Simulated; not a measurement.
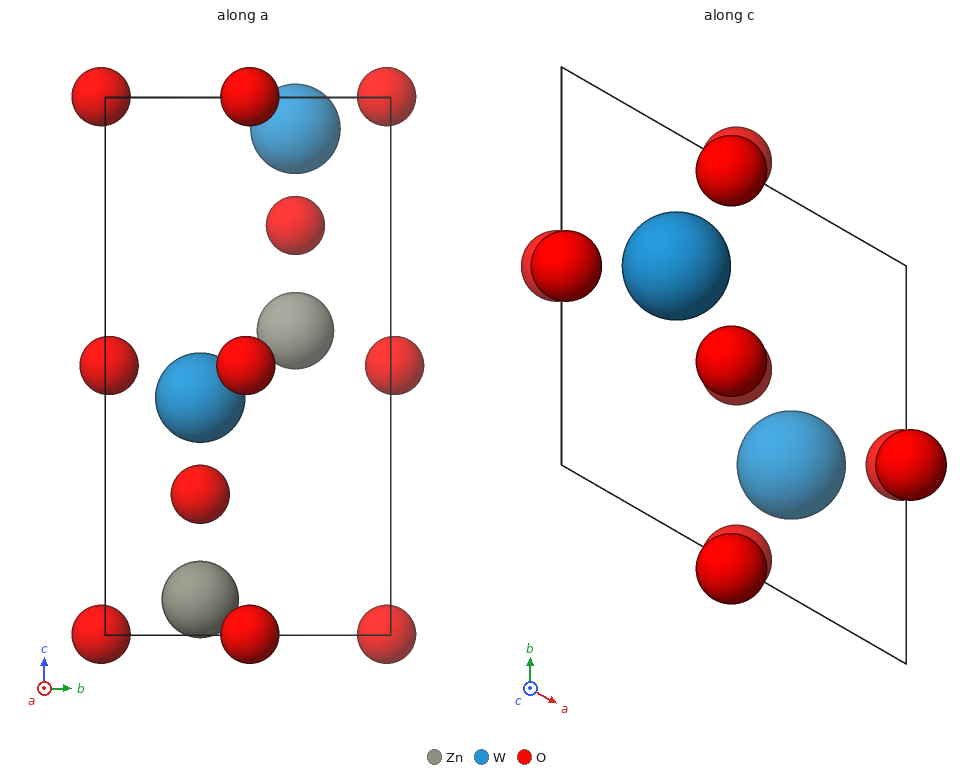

We look at a spheres-only model of the crystal along the a axis and along the c axis. The edges of the conventional unit cell are marked.

ZnWO₄, space group P6_3mc (No. 186), a = 6.08 Å, b = 6.08 Å, c = 9.92 Å, α = 90.00°, β = 90.00°, γ = 120.00°.

Level of theory and settings: DFT PBE, scalar-relativistic, plane waves, PAW, a basis cut at 420 eV, k-point mesh 6×6×4, Gaussian smearing of 0.02 eV, no spin polarisation.

**What does the calculation say: metal or gapped?**

An insulator at this level, with a gap of 5.06 eV, indirect; the smallest direct gap is 5.07 eV.

The starting point was a structure type filled with these elements by a generator (whether the compound takes this form wasn't checked). Earlier steps of the study may have refined or changed the cell and positions. It was run through an electronic-structure code as a DFT input.

Cost: the run behind this (12 atoms in its input, 2 SCF iterations) took 2.9 min (wall time) on one thread of Arm Neoverse V1, with a peak memory of 0.62 GiB. The host was shared, and the program was a development build.
